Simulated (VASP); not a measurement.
System: fluorite-type BaF2, space group Fm-3m (No. 225), 3 atoms in the primitive cell.

```
Ba F
1.0
     0.00000    3.12130    3.12130
     3.12130    0.00000    3.12130
     3.12130    3.12130    0.00000
Ba F
1 2
Direct
  0.00000 0.00000 0.00000
  0.25000 0.25000 0.25000
  0.75000 0.75000 0.75000
```

Method: PBE with D3(BJ) dispersion, VASP PAW PBE potentials, release 64 (Ba_sv, F), no spin polarisation, no spin-orbit coupling, 8×8×8 k mesh, 520 eV cutoff (VASP 6.6.1).

What does the calculation give for the electronic structure? The path is Γ–X–W–K–Γ–L–U–W–L–K|U–X.

The material is gapped. The gap along this path is 6.67 eV and indirect, from the valence-band top between K and Γ to the conduction-band bottom at Γ; the smallest direct gap is 6.74 eV, at Γ. At Γ the top valence band lies only 0.07 eV lower. The direct gaps are 6.74 eV at Γ, 7.31 eV at X and 7.66 eV at K. Within the window shown, the tallest peak of the filled states lies 0.3 eV under the valence-band top, at about 9.6 states per eV and cell.

Spin-orbit coupling is left out, which matters for Ba. LDA, GGA and most meta-GGA functionals understate gaps.

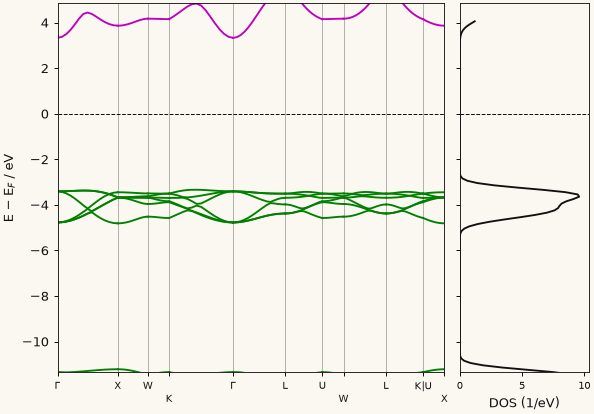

Band structure and density of states. Energies are counted from the Fermi level, put mid-gap where there is a gap. The DOS curve is built from the levels of the k mesh with Gaussians 0.55 eV wide, which also blur the band edges; ripples of that width can come from the mesh.

Cost: the PBE+D3(BJ) band structure behind this (3 atoms in its input) needed 78 s of wall time on one MPI rank of Intel Xeon 6975P-C (Granite Rapids). Command: `mpirun -np 1 vasp_std > vasp.out`. The host was shared with other jobs.
